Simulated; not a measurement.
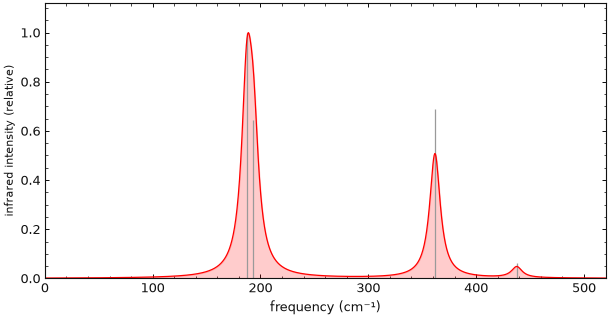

Plotted: infrared spectrum of the zone-centre phonons for La₂O₃, space group P-3m1 (No. 164) (cell built by us, not taken from a database). Lines are broadened by Lorentzians of 12 cm⁻¹ full width; the spectrum is scaled to its strongest line. These are zero-field (TO) frequencies; inactive modes don't show.

Structure:
```
CELL_PARAMETERS angstrom
3.90599 0.00000 0.00000
-1.95300 3.38269 0.00000
0.00000 0.00000 6.04100
ATOMIC_POSITIONS crystal
La 0.33333 0.66667 0.24539
La 0.66667 0.33333 0.75461
O 0.00000 0.00000 0.00000
O 0.33333 0.66667 0.64598
O 0.66667 0.33333 0.35402
```

How it was computed, with an electronic-structure code: perturbation theory at the zone centre of a relaxed insulator, optical modes (intensities summed over a level), dielectric tensors and Born charges, a negative frequency is imaginary, spin-unpolarised plane waves. Level: PBEsol.

```tsv
setting	value
periodic directions	3
potentials	PAW
wave cutoff	420 eV
k mesh	6×6×4
```

Q: Which are the strongest infrared lines?

A: The strongest infrared line is at 187.5 cm⁻¹, followed by 361.8 (69 % of it), 193.4 (64 % of it) and 437.7 (6 % of it).

Keep in mind: empty bands loosely converged; reference bands not vouched for.

The computed values:

| frequency (cm⁻¹) | degeneracy | infrared ((debye/Å)²/amu) |
| --- | --- | --- |
| 103.6 | 2 | 0 |
| 187.5 | 2 | 47.7 |
| 191.6 | 1 | 0 |
| 193.4 | 1 | 30.6 |
| 361.8 | 2 | 32.8 |
| 389.6 | 1 | 0 |
| 395.5 | 2 | 0 |
| 437.7 | 1 | 2.88 |

The PBEsol phonon run behind this took 52 s of wall time on one NVIDIA H100 GPU, with 2 threads of AMD EPYC 7R13 (Zen 3). The host was shared, so the time is rough. The program was a development build.
